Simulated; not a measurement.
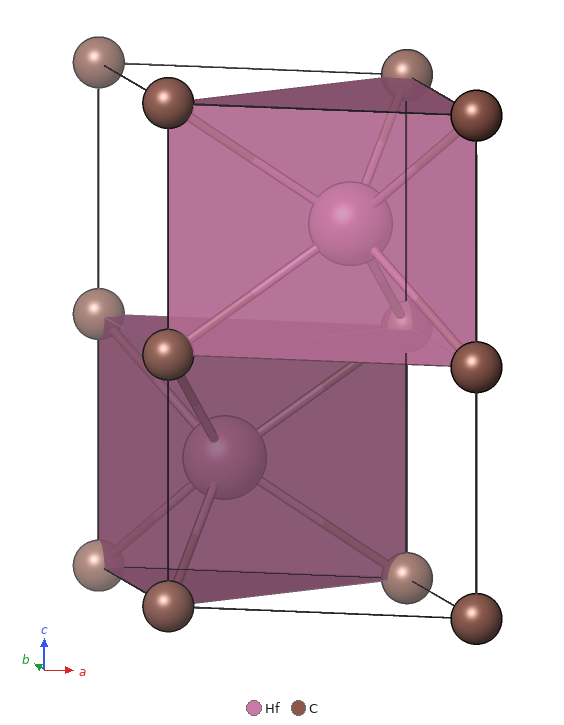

Polyhedral drawing of the structure, looking slightly off an axis. The box is the conventional unit cell; atoms on or close to its faces, edges and corners are drawn wherever they repeat.

HfC, anti-NiAs type, space group P6_3/mmc (No. 194), a = 3.330 Å, b = 3.330 Å, c = 5.227 Å, α = 90.00°, β = 90.00°, γ = 120.00°. The cell started as a structure type filled with these elements by a generator (whether the compound takes this form wasn't checked). Earlier steps of the study, as a rule a relaxation of our own, may have changed the cell and positions, so they can lie some per cent off the listed ones. It was run through an electronic-structure code as a DFT input.

This one geometry was computed with an electronic-structure code (DFT, plane waves, PAW) at four levels of theory: PBEsol, r2SCAN, LDA and PBE with spin-orbit coupling.

**Which level gives the highest pressure at this volume, and what does that say about its equilibrium volume?**

Highest: PBE with spin-orbit coupling (-0.5 GPa), which points to the largest equilibrium volume. Lowest, with the smallest volume: LDA (-12.0 GPa). Levels within 0.5 GPa of each other can't be told apart.

**How does the band gap change with the level of theory?**

All levels give a metal.

**Collect the results in a table.**

| level | cutoff (eV) | k-mesh of the run's cell | gap (eV) | pressure (GPa) |
| --- | --- | --- | --- | --- |
| PBEsol | 420 | 12×12×8 | metal | -6.7 |
| r2SCAN | 500 | 12×12×8 | metal | -2.0 |
| LDA | 420 | 12×12×8 | metal | -12.0 |
| PBE with spin-orbit coupling | 420 | 12×12×8 | metal | -0.5 |

Gaps are taken on the k-mesh, the band path or extra points of each run.

Wall times with 4 atoms in the input: LDA single point, 4.9 s; PBEsol single point, 5.2 s; r2SCAN single point, 12 s; PBE single point with spin-orbit coupling, 45 s. They ran on 2 threads of Arm Neoverse V2. Launch command: `dft run input.yaml --threads 2 --pin off --max-ram 2662MiB --backend cpu --events-out ev --progress --plain --runs-dir out`. Each time covers all that its run computed. The hosts were shared with other jobs. The program was a development build.
